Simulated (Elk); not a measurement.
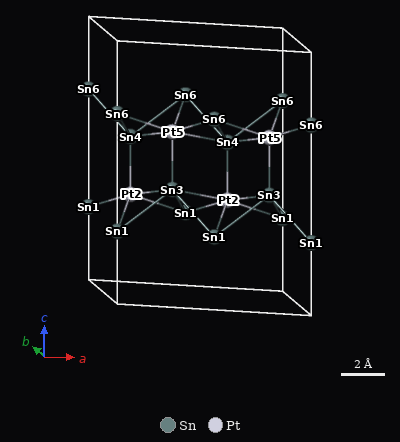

**Figure 1.** The structure (ball-and-stick view of the 2 × 1 repeat of the cell, with the vacuum cut short, seen slightly off an axis; atoms are numbered from 1 in the order of the input). An atom can appear more than once, as a periodic image.

## Sn2Pt: field-gradient calculation

System: Sn2Pt (slab, 6 atoms in the cell).
Method: DFT, PBE, all-electron APW+lo, Dirac cores, scalar-relativistic bands, no spin polarisation (Elk 11.2.3 (patched build)).

Standard output
```
┌─────────────────────────────────┐
│ Elk code version 11.2.3 started │
└─────────────────────────────────┘

Info(readinput): the functional depends on the density's gradient
 twice the muffin-tin radial points are taken where nrmtscf is not given

┌──────────────────┐
│ Current task : 0 │
└──────────────────┘

Warning(gndstate): core states of species 1 leak from the muffin-tin :   0.2044962116E-03

Warning(gndstate): core states of species 2 leak from the muffin-tin :   0.4493213248E-03

┌───────────────────┐
│ Current task : 41 │
└───────────────────┘

Info(potplot):
 1D Coulomb potential plot written to VCL1D.OUT
 1D exchange-correlation potential plot written to VXC1D.OUT
 vertex location lines written to VLINES.OUT

┌───────────────────┐
│ Current task : 31 │
└───────────────────┘

Info(rhoplot):
 1D density plot written to RHO1D.OUT
 vertex location lines written to RHOLINES.OUT

┌────────────────────┐
│ Current task : 115 │
└────────────────────┘

Info(writeefg): electric field gradient written to EFG.OUT

┌──────────────────┐
│ Elk code stopped │
└──────────────────┘
```

INFO.OUT (set-up, first and last loops)
```
┌─────────────────────────┐
│ Elk code version 11.2.3 │
└─────────────────────────┘

All units are atomic (Hartree, Bohr, etc.)

┌─────────────────────────────────────────────────┐
│ Ground-state run starting from atomic densities │
└─────────────────────────────────────────────────┘

Lattice vectors :
   8.757514312       0.000000000       0.000000000
  -4.378757156       7.584229868       0.000000000
   0.000000000       0.000000000       35.29214716

Reciprocal lattice vectors :
  0.7174621797      0.4142269826      -0.000000000
   0.000000000      0.8284539652       0.000000000
   0.000000000      -0.000000000      0.1780335234

Unit cell volume      :    2344.069179
Brillouin zone volume :   0.1058203468

Muffin-tin inner radius fraction :   0.1000000000E-01

Nuclei treated as point charges

Species : 1 (Sn)
 parameters loaded from : Sn.in
 name : tin
 nuclear charge    :   -50.00000000
 electronic charge :    50.00000000
 atomic mass :    216395.0922
 muffin-tin radius :    2.410000000
 number of radial points in muffin-tin :    897
 inner part over the whole radius :   0.9322952396E-02
 number on inner part of muffin-tin    :    641
 approximate nuclear radius :   0.8828114845E-04
 number of mesh points to nuclear radius :    338
 atomic positions (lattice), magnetic fields (Cartesian) :
  1 :   0.00000000  0.00000000  0.34832722    0.00000000  0.00000000  0.00000000
  2 :  -0.33333333  0.33333333  0.44463263    0.00000000  0.00000000  0.00000000
  3 :   0.33333333 -0.33333333 -0.44463263    0.00000000  0.00000000  0.00000000
  4 :   0.00000000  0.00000000 -0.34832722    0.00000000  0.00000000  0.00000000

Species : 2 (Pt)
 parameters loaded from : Pt.in
 name : platinum
 nuclear charge    :   -78.00000000
 electronic charge :    78.00000000
 atomic mass :    355605.4401
 muffin-tin radius :    2.600000000
 number of radial points in muffin-tin :   1049
 inner part over the whole radius :   0.9634730141E-02
 number on inner part of muffin-tin    :    757
 approximate nuclear radius :   0.1029052813E-03
 number of mesh points to nuclear radius :    411
 atomic positions (lattice), magnetic fields (Cartesian) :
  1 :   0.33333333 -0.33333333  0.40629843    0.00000000  0.00000000  0.00000000
  2 :  -0.33333333  0.33333333 -0.40629843    0.00000000  0.00000000  0.00000000

Total number of atoms per unit cell :    6
Total muffin-tin volume :    381.7750687
 ratio of muffin-tin to unit cell volume :   0.1628685160

Spin treatment :
 spin-unpolarised

Number of Bravais lattice symmetries :   24
Number of crystal symmetries         :   12
Crystal has inversion symmetry
Real symmetric eigensolver will be used

k-point grid :      9     9     1
k-point offset :    0.000000000       0.000000000       0.000000000
k-point set is reduced with full crystal symmetry group
Total number of k-points :       12

Muffin-tin radius times maximum |G+k| :    7.000000000
 using average radius
Maximum |G+k| for APW functions       :    2.830188679
Maximum (1/2)|G+k|²                   :    4.004983980
Maximum |G| for potential and density :    12.00000000
Constant for pseudocharge density :    8
 order of it for each species :   15  15
 order of it for pair densities of each species (exact exchange by exxq0 0: 15) :    9  11
Radial integration step length :    4

G-vector grid sizes :     35    35   135
Number of G-vectors :    68403

Maximum angular momentum used for
 APW functions            :    8
 outer part of muffin-tin :    6
 inner part of muffin-tin :    3

Total nuclear charge    :   -356.0000000
Total core charge       :    216.0000000
Total valence charge    :    140.0000000
Total excess charge     :    0.000000000
Total electronic charge :    356.0000000

Effective Wigner radius, rₛ :    1.162725702

Number of empty states         :     36
Total number of valence states :    107
Total number of core states    :    216

Third-order local-orbitals added for an l without core states : T
Total number of local-orbitals :    144

Exchange-correlation functional :     20     0     0
 Perdew-Burke-Ernzerhof, Phys. Rev. Lett. 77, 3865 (1996)
 gradient requirement :    1
 generalised gradient approximation (GGA)

Smearing type :    3
 Fermi-Dirac
Smearing width :   0.1840000000E-02
Effective electronic temperature (K) :    581.0260456

Mixing type :    3
 Broyden mixing, J. Phys. A: Math. Gen. 17, L317 (1984)

Kohn-Sham potential initialised from atomic data

┌──────────────────────────────┐
│ Self-consistent loop started │
└──────────────────────────────┘

┌─────────────────┐
│ Loop number : 1 │
└─────────────────┘

Energies :
 Fermi                       :    -0.48857854712235E-01
 sum of occupied eigenvalues :     -37698.608348289
 electron kinetic            :      68224.077741276
 core electron kinetic       :      65645.177870131
 Coulomb                     :     -128460.07592898
 Coulomb potential           :     -104132.57720822
 nuclear-nuclear             :      8486.5482341896
 electron-nuclear            :     -169809.19332400
 Hartree                     :      32862.569160826
 Madelung                    :     -76393.787324873
 xc potential                :     -1790.1088813490
 exchange                    :     -1354.8096938037
 correlation                 :     -20.359206465356
 electron entropic           :    -0.12959327454237E-02
 total energy                :     -61611.168383907

Charges :
 core                        :    216.0000000
 valence                     :    140.0000000
 interstitial                :    12.33426280
 muffin-tins (core leakage)
  species : 1 (Sn)
   atom 1                    :    47.55555222     (  0.2078255336E-03)
   atom 2                    :    47.68219900     (  0.2108361191E-03)
   atom 3                    :    47.68219900     (  0.2108361191E-03)
   atom 4                    :    47.55555222     (  0.2078255336E-03)
  species : 2 (Pt)
   atom 1                    :    76.59511737     (  0.4891660932E-03)
   atom 2                    :    76.59511737     (  0.4891660932E-03)
 total in muffin-tins        :    343.6657372
 total calculated charge     :    355.9971152
 total charge                :    356.0000000
 error                       :   0.2884805969E-02

┌─────────────────┐
│ Loop number : 2 │
└─────────────────┘

Energies :
 Fermi                       :    -0.48300222086073E-01
 sum of occupied eigenvalues :     -37698.658098587
 electron kinetic            :      68224.186470607
 core electron kinetic       :      65644.983120952
 Coulomb                     :     -128460.58682404
 Coulomb potential           :     -104132.43349872
 nuclear-nuclear             :      8486.5482341896
 electron-nuclear            :     -169810.36644411
 Hartree                     :      32863.231385883
 Madelung                    :     -76394.370074675
 xc potential                :     -1790.4110704725
 exchange                    :     -1354.8390284115
 correlation                 :     -20.359293898403
 electron entropic           :    -0.13013524485135E-02
 total energy                :     -61611.599977092

Charges :
 core                        :    216.0000000
 valence                     :    140.0000000
 interstitial                :    12.31728266
 muffin-tins (core leakage)
  species : 1 (Sn)
   atom 1                    :    47.55562752     (  0.2077622263E-03)
   atom 2                    :    47.67828570     (  0.2107597333E-03)
   atom 3                    :    47.67828570     (  0.2107597333E-03)
   atom 4                    :    47.55562752     (  0.2077622263E-03)
  species : 2 (Pt)
   atom 1                    :    76.60744545     (  0.4880828000E-03)
   atom 2                    :    76.60744545     (  0.4880828000E-03)
 total in muffin-tins        :    343.6827173
 total calculated charge     :    355.9971176
 total charge                :    356.0000000
 error                       :   0.2882400969E-02

RMS change in Kohn-Sham potential (target) :   0.1604996652     (  0.1000000000E-05)
Absolute change in total energy (target)   :   0.4315931845     (  0.1000000000E-04)

[... loops left out ...]

┌──────────────────┐
│ Loop number : 19 │
└──────────────────┘

Energies :
 Fermi                       :     0.15861792732092E-01
 sum of occupied eigenvalues :     -37684.285924617
 electron kinetic            :      68239.570042736
 core electron kinetic       :      65645.017797534
 Coulomb                     :     -128473.28480911
 Coulomb potential           :     -104125.46126908
 nuclear-nuclear             :      8486.5482341896
 electron-nuclear            :     -169842.80411413
 Hartree                     :      32882.971070838
 Madelung                    :     -76410.554174564
 xc potential                :     -1798.3946982699
 exchange                    :     -1355.6667749555
 correlation                 :     -20.360834126777
 electron entropic           :    -0.11147164082814E-02
 total energy                :     -61609.743490168

Charges :
 core                        :    216.0000000
 valence                     :    140.0000000
 interstitial                :    11.84267062
 muffin-tins (core leakage)
  species : 1 (Sn)
   atom 1                    :    47.58962955     (  0.2035011411E-03)
   atom 2                    :    47.64921462     (  0.2044962115E-03)
   atom 3                    :    47.64921462     (  0.2044962115E-03)
   atom 4                    :    47.58962955     (  0.2035011411E-03)
  species : 2 (Pt)
   atom 1                    :    76.83982053     (  0.4493213246E-03)
   atom 2                    :    76.83982053     (  0.4493213246E-03)
 total in muffin-tins        :    344.1573294
 total calculated charge     :    355.9972517
 total charge                :    356.0000000
 error                       :   0.2748324095E-02

RMS change in Kohn-Sham potential (target) :   0.1318109217E-07 (  0.1000000000E-05)
Absolute change in total energy (target)   :   0.4371140676E-05 (  0.1000000000E-04)

Convergence targets achieved

┌──────────────────┐
│ Loop number : 20 │
└──────────────────┘

Energies :
 Fermi                       :     0.15861792428209E-01
 sum of occupied eigenvalues :     -37684.285924425
 electron kinetic            :      68239.570042509
 core electron kinetic       :      65645.017797374
 Coulomb                     :     -128473.28480873
 Coulomb potential           :     -104125.46127051
 nuclear-nuclear             :      8486.5482341896
 electron-nuclear            :     -169842.80411194
 Hartree                     :      32882.971069023
 Madelung                    :     -76410.554173471
 xc potential                :     -1798.3946964253
 exchange                    :     -1355.6667749405
 correlation                 :     -20.360834126098
 electron entropic           :    -0.11147164128066E-02
 total energy                :     -61609.743489999

Charges :
 core                        :    216.0000000
 valence                     :    140.0000000
 interstitial                :    11.84267062
 muffin-tins (core leakage)
  species : 1 (Sn)
   atom 1                    :    47.58962955     (  0.2035011404E-03)
   atom 2                    :    47.64921461     (  0.2044962116E-03)
   atom 3                    :    47.64921461     (  0.2044962116E-03)
   atom 4                    :    47.58962955     (  0.2035011404E-03)
  species : 2 (Pt)
   atom 1                    :    76.83982052     (  0.4493213248E-03)
   atom 2                    :    76.83982052     (  0.4493213248E-03)
 total in muffin-tins        :    344.1573294
 total calculated charge     :    355.9972517
 total charge                :    356.0000000
 error                       :   0.2748324101E-02

┌──────────────────────────────┐
│ Self-consistent loop stopped │
└──────────────────────────────┘

Warning : core states of species 1 leak from the muffin-tin :   0.2044962116E-03

Warning : core states of species 2 leak from the muffin-tin :   0.4493213248E-03

Wrote STATE.OUT
```

File EFG.OUT
```
(electric field gradient tensor is in Cartesian coordinates)


Species :    1 (Sn), atom :    1

 EFG tensor :
  0.6237401581      0.1036879371E-12 -0.1985219566E-14
  0.1036879371E-12  0.6237401581      0.3946997513E-12
 -0.1985219566E-14  0.3946997513E-12  -1.247480316
 trace :  -0.5329070518E-14
 eigenvalues :
  -1.247480316      0.6237401581      0.6237401581


Species :    1 (Sn), atom :    2

 EFG tensor :
  0.5024923760     -0.5443854002E-12  0.2680453651E-14
 -0.5443854002E-12  0.5024923760      0.1404152103E-12
  0.2680453651E-14  0.1404152103E-12  -1.004984752
 trace :  -0.2220446049E-15
 eigenvalues :
  -1.004984752      0.5024923760      0.5024923760


Species :    1 (Sn), atom :    3

 EFG tensor :
  0.5024923721     -0.5444198530E-12  0.2637129214E-14
 -0.5444198530E-12  0.5024923721      0.1403398259E-12
  0.2637129214E-14  0.1403398259E-12  -1.004984744
 trace :  -0.1998401444E-14
 eigenvalues :
  -1.004984744      0.5024923721      0.5024923721


Species :    1 (Sn), atom :    4

 EFG tensor :
  0.6237401576      0.1036868689E-12 -0.1909578313E-14
  0.1036868689E-12  0.6237401576      0.3947010083E-12
 -0.1909578313E-14  0.3947010083E-12  -1.247480315
 trace :   0.4662936703E-14
 eigenvalues :
  -1.247480315      0.6237401576      0.6237401576


Species :    2 (Pt), atom :    1

 EFG tensor :
  0.7316242953     -0.5510948592E-12  0.3760563493E-12
 -0.5510948592E-12  0.7316242953      0.1531936782E-11
  0.3760563493E-12  0.1531936782E-11  -1.463248591
 trace :   0.1487698853E-13
 eigenvalues :
  -1.463248591      0.7316242953      0.7316242953


Species :    2 (Pt), atom :    2

 EFG tensor :
  0.7316242947     -0.5511293998E-12  0.3760699448E-12
 -0.5511293998E-12  0.7316242947      0.1531929278E-11
  0.3760699448E-12  0.1531929278E-11  -1.463248589
 trace :   0.1332267630E-13
 eigenvalues :
  -1.463248589      0.7316242947      0.7316242947
```

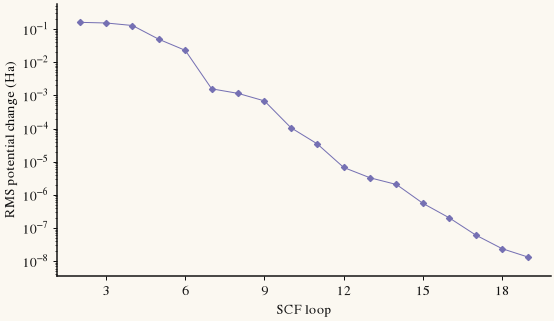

**Figure 2.** Convergence of the self-consistent field: RMS potential change against the SCF loop. The residual falls at every step.

This output came from the following input.

Input (elk.in)
```
tasks
  0
  41
  31
  115

xctype
  20

rgkmax
  7.0

gmaxvr
  12.0

lmaxapw
  8

lmaxo
  6

lmaxi
  3

nrmtscf
  1.5

nempty
  6

epspot
  1e-06

epsengy
  1e-05

maxscl
  120

lradstp
  4

swidth
  0.00184

tshift
  .false.

sppath
  './'

avec
  8.75751431223 0.00000000000 0.00000000000
  -4.37875715613 7.58422986841 0.00000000000
  0.00000000000 0.00000000000 35.29214715829

atoms
  2
  'Sn.in'
  4
  0.000000000000 0.000000000000 0.348327221521   0.000 0.000 0.000
  0.666666666667 0.333333333333 0.444632631088   0.000 0.000 0.000
  0.333333333333 0.666666666667 0.555367371362   0.000 0.000 0.000
  -0.000000000000 -0.000000000000 0.651672777597   0.000 0.000 0.000
  'Pt.in'
  2
  0.333333333333 0.666666666667 0.406298432579   0.000 0.000 0.000
  0.666666666667 0.333333333333 0.593701565853   0.000 0.000 0.000

ngridk
  9 9 1

plot1d
  2 120
  0.1300000000 0.2900000000 0.0000000000
  0.1300000000 0.2900000000 1.0000000000
```

Launched with:
```bash
OMP_NUM_THREADS=2 elk
```

Results in brief

| quantity | value |
| --- | --- |
| outcome | converged |
| total energy | −61609.743490 hartree |
| Fermi energy | 0.015862 hartree |
| hardware | 2 threads of Intel Xeon (Granite Rapids), 32 GiB of memory available, shared host |
| wall time | 54 s (CPU time 99 s) |
| peak memory | 0.29 GiB |

Notes

The program warns: core states of species 1 leak from the muffin-tin; core states of species 2 leak from the muffin-tin. Spin–orbit coupling is left out, which matters for Pt.
